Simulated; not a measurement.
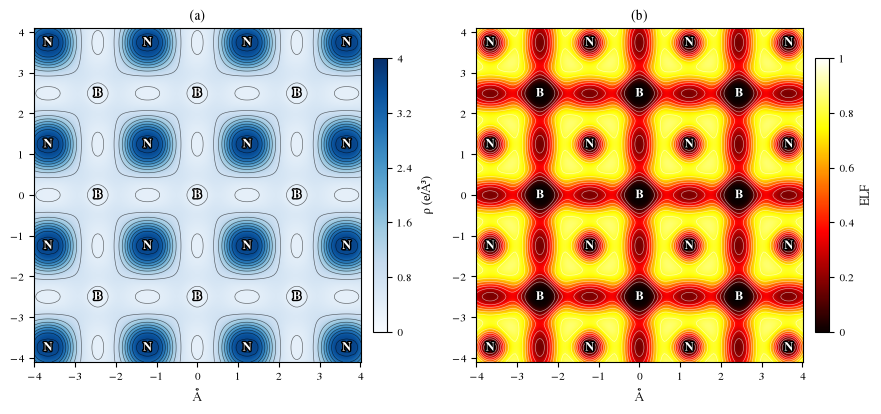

BN. (a) valence electron density; (b) ELF on the (001) plane of the conventional cell.

Space group Immm; started from the rocksalt prototype, which need not be the ambient phase; changed on purpose from its base cell (shear xy strain +2.1%).

The calculation used DFT, r2SCAN, plane waves, PAW.

Core electrons are frozen (PAW), and the valence fields are smoothed inside the atomic spheres.

> Read the bonding off the picture.

- The plane passes through B and N nuclei.
- B–N (1.75 Å): ρ at the midpoint is about 0.93 e/Å³; the ELF peaks at about 0.85 between the atoms.
- Between the atoms the lowest density in this plane is 0.34 e/Å³.

Run time: the r2SCAN single point behind this (2 atoms in its input) took 2.6 s of wall time on 4 threads of Arm Neoverse N1, with a peak memory of 0.34 GiB. The host was shared with other jobs. The program was a development build.
